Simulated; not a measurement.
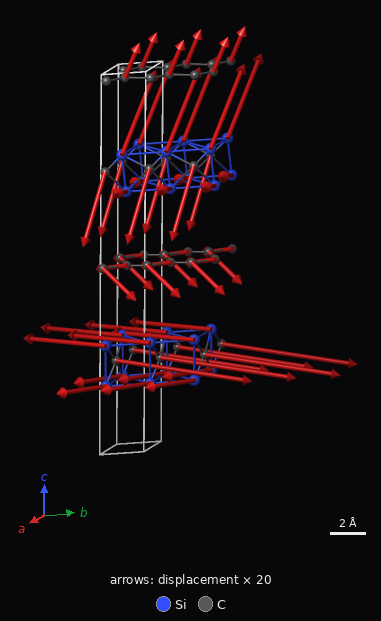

This is a relaxation of solid Si$_{2}$C$_{3}$ (a generated structure, set up in P1) (coarse preliminary run). The starting structure is drawn; red arrows show the displacements (the part carried along by the change of the cell is left out), magnified 20 times.

Style: ball-and-stick. Shown: the cell of the calculation, repeated 2 × 3 × 1 with one cell outlined, slightly off an axis.

The calculation used DFT PBE, scalar-relativistic, plane waves, PAW. Set-up: plane-wave cutoff 420 eV; k-point mesh 12 × 12 × 1; occupations gaussian; smearing width 0.2 eV; no spin polarisation; cell and atoms relaxed; force threshold 0.025 eV/Å; at most 60 steps.

Describe the change and its energy.

Answer. Over 6 accepted moves (7 points after the start) the energy falls by 6.124 eV per cell of the calculation. The largest force component goes from 14 to 0.015 eV/Å. Pressure: 23.48 GPa at the start and 0.14 GPa at the end. The SCF was repeated once at an unchanged geometry on a basis and grid sized afresh for the cell, which shifted the energy by 6.7 meV per cell of the calculation at most. The atom that moves furthest relative to the cell is a C atom (0.40 Å roughly along +b). Largest moves by element: C 0.40 Å, Si 0.30 Å. The drawn cell changes as follows: a 2.600 → 2.625 Å (+1.0 %), b 2.578 → 2.625 Å (+1.8 %), c 22.671 → 22.939 Å (+1.2 %), α 87.2° → 87.1°, β 90.7° → 91.3°, γ 118.4° → 120.0°; the volume changes by +2.5 %. Some distances before and after: C–Si 1.442 → 1.962 Å, C–Si 2.455 → 1.961 Å, C–Si 2.370 → 1.961 Å, C–Si 1.664 → 1.961 Å. Bond angles that change, for instance: Si–C–Si 167.0° → 134.5°, Si–C–Si 160.0° → 134.5°, Si–C–Si 105.2° → 84.0°. The space group stays P1 (No. 1).

Limits of the set-up: without a dispersion correction the spacing of layers or molecules that only dispersion holds together is unreliable.

The PBE cell relaxation behind this (10 atoms in its input) took 8.5 min of wall time on one thread of Intel Xeon at 2.5 GHz (Skylake/Cascade Lake), with a peak memory of 0.55 GiB. Command: `dft run input.yaml --threads 1 --pin off --max-ram 2560MiB --backend cpu --events-out ev --progress --plain --runs-dir out`. The host was shared with other jobs. The program was a development build.
